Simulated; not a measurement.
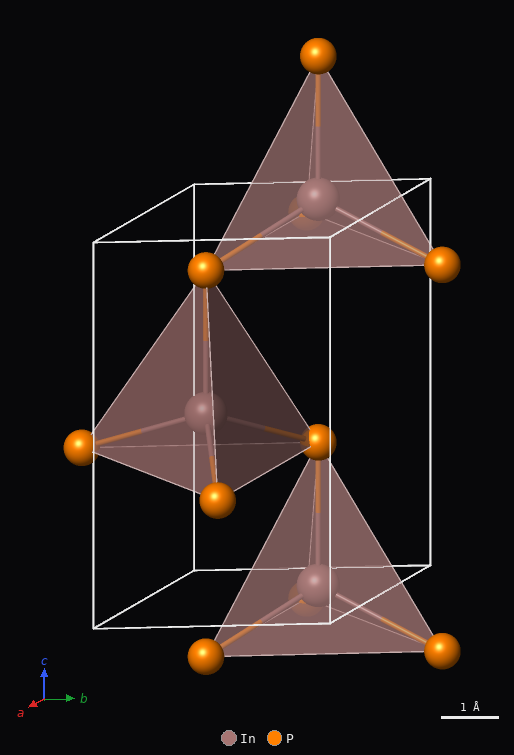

View from a general direction, drawn as a polyhedral model. The lines enclose the simulation cell; boundary atoms appear with their images. Some neighbours outside the box are added.

Input used:
```yaml
crystal:
  lattice:
    - [4.1702585898, 0.0, 0.0]
    - [-2.0851292949, 3.6115498791, 0.0]
    - [0.0, 0.0, 7.0502260815]
  atoms:
    - { symbol: In, position: [0.3333333333, 0.6666666667, 0.0022634233] }
    - { symbol: In, position: [0.6666666667, 0.3333333333, 0.5022634233] }
    - { symbol: P, position: [0.3333333333, 0.6666666667, 0.3727365767] }
    - { symbol: P, position: [0.6666666667, 0.3333333333, 0.8727365767] }
kpoints:
  mp_grid: { grid: [12, 12, 4] }
  band_path:
    path:
      - [0.0, 0.0, 0.0]
      - [0.5, 0.0, 0.0]
      - [0.3333333333, 0.3333333333, 0.0]
      - [0.0, 0.0, 0.5]
      - [0.5, 0.0, 0.5]
      - [0.3333333333, 0.3333333333, 0.5]
    npoints: 1
hamiltonian:
  xc: pbe
scf:
  occupations: { method: fermi_dirac, width: 0.02 }
  n_extra_bands: 5
output:
  forces: true
  stress: true
  eigenvalues: true
```
Run as:
```sh
dft run input.yaml --threads 2 --pin off --max-ram 2211MiB --backend cpu --events-out ev --progress --plain --runs-dir out
```

The numbers come from an electronic-structure code, DFT, PBE, plane waves, PAW, using a 420 eV plane-wave basis, k-point mesh 12×12×4, Fermi-Dirac smearing of 0.02 eV, no spin polarisation.

> Classify it as metallic or gapped, with the value.

A semiconductor at this level, with a gap of 0.38 eV, direct.

> Under what pressure is the structure?

The computed pressure is -0.2 GPa (stretched: it would shrink). The stress isn't hydrostatic: its largest component is 2.0 GPa in size.

Starting structure: a structure type filled with these elements by a generator (whether the compound takes this form wasn't checked). The cell was then strained or its atoms displaced on purpose. A calculation with the program used it as input.

Time and hardware: the PBE single point behind this (4 atoms in its input) needed 3.1 s of wall time on 2 threads (processor not recorded). The program was a development build.
